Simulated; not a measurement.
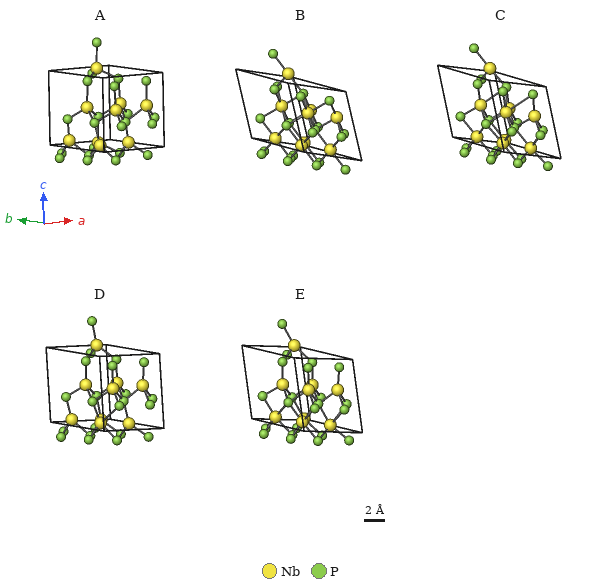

5 geometries from one relaxation of crystalline NbP (built on the BeO-186 type type), in shuffled order. Style: ball-and-stick. Shown: the cell of the calculation, from a free direction.

Case: shaken.

Computed with an electronic-structure code, DFT, PBEsol, plane waves, PAW. Set-up: plane-wave cutoff 420 eV; k-point mesh 6 × 6 × 2; occupations fermi dirac; smearing width 0.05 eV; no spin polarisation; cell and atoms relaxed; force threshold 0.01 eV/Å; at most 120 steps.

### Order the frames from highest to lowest energy.

A, D, E, C, B. They are steps 0, 2, 4, 6, 14, at +1302 meV per atom, +825 meV per atom, +557 meV per atom, +364 meV per atom relative to the last. The largest moves relative to the cell, 0.79 Å, are those of P and Nb atoms. Largest moves by element: P 0.79 Å, Nb 0.79 Å. The drawn cell changes as follows: a 6.663 → 6.553 Å (−1.6 %), b 6.647 → 6.555 Å (−1.4 %), c 7.644 → 7.445 Å (−2.6 %), α 89.6° → 77.3°, β 91.2° → 116.1°, γ 120.5° → 120.0°; the volume changes by −14.8 %. Near-neighbour distances that change, for instance: Nb–P 4.444 → 2.524 Å, Nb–P 4.363 → 2.524 Å, Nb–P 4.313 → 2.524 Å, Nb–P 4.286 → 2.524 Å. New near contacts form: Nb–P (3.45 → 2.52 Å), Nb–P (3.65 → 2.52 Å), Nb–P (3.67 → 2.52 Å), Nb–P (3.80 → 2.52 Å). Among the angles between lasting bonds that change: P–Nb–P 115.1° → 180.0°, P–Nb–P 122.1° → 180.0°, P–Nb–P 128.9° → 180.0°. The space group (tolerance 0.01 Å) goes from P1 (No. 1) to P6_3/mmc (No. 194). After 12 accepted moves (14 points after the start) the energy has fallen by 1302 meV per atom. Largest force component: 6.9 eV/Å at the start, 0.0055 eV/Å at the end. The pressure goes from 14.95 to 0.00 GPa. At 2 points the geometry stayed and the basis and grid were re-selected for the new cell (energy shift of 1.8 meV per atom at most each time).

Limits of the set-up: the k-point mesh may be coarse for a cell with partly filled bands.

The PBEsol relaxation behind this (16 atoms in its input) took 48 s of wall time on one NVIDIA H100 GPU, with 2 threads of AMD EPYC 7R13 (Zen 3). The host was shared, and the program was a development build.
